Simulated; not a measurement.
AgSbTe2 (space group P4/mmm, No. 123). Coordinates: coordinates from a relaxation with DFT, r2SCAN, plane waves, PAW; the starting structure was generated, so it need not be a known form of this composition.

```cif
data_structure
_symmetry_space_group_name_H-M 'P4/mmm'
_symmetry_Int_Tables_number 123
_cell_length_a 4.2570
_cell_length_b 4.2570
_cell_length_c 6.2411
_cell_angle_alpha 90.000
_cell_angle_beta 90.000
_cell_angle_gamma 90.000
_cell_volume 113.10
loop_
_atom_site_label
_atom_site_type_symbol
_atom_site_symmetry_multiplicity
_atom_site_Wyckoff_symbol
_atom_site_fract_x
_atom_site_fract_y
_atom_site_fract_z
_atom_site_occupancy
Ag1 Ag 1 a 0.00000 0.00000 0.00000 1
Te1 Te 1 b 0.00000 0.00000 0.50000 1
Sb1 Sb 1 d 0.50000 0.50000 0.50000 1
Te2 Te 1 c 0.50000 0.50000 0.00000 1
```

Describe how the polyhedra about Ag and Sb are linked (bonds: Ag–Te below 3.5 Å and Sb–Te below 3.5 Å).

Ag: AgTe6 octahedron, sharing corners with six neighbours and edges with twelve neighbours; Sb: SbTe6 octahedron, sharing edges with twelve neighbours and corners with six neighbours.

They form a three-dimensional framework of corner- and edge-sharing octahedra.

Centre to centre across a shared corner: 6.02 to 6.24 Å; across a shared edge: 4.26 to 4.34 Å.

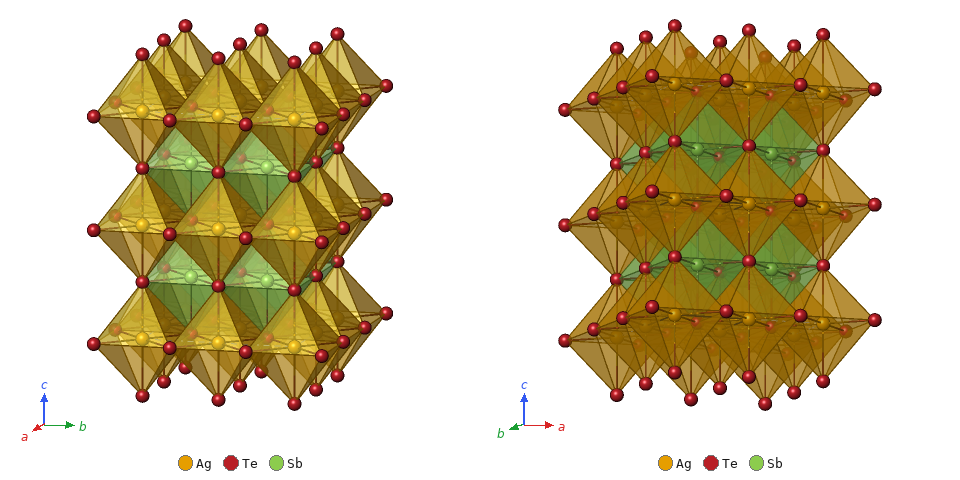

Polyhedra are drawn about Ag and Sb (bonds: Ag–Te below 3.5 Å and Sb–Te below 3.5 Å); other atoms are plain spheres. Two views of the same piece.

Timing: the r2SCAN relaxation behind this (4 atoms in its input) took 27 s on 2 threads (processor not recorded). The program was a development build.
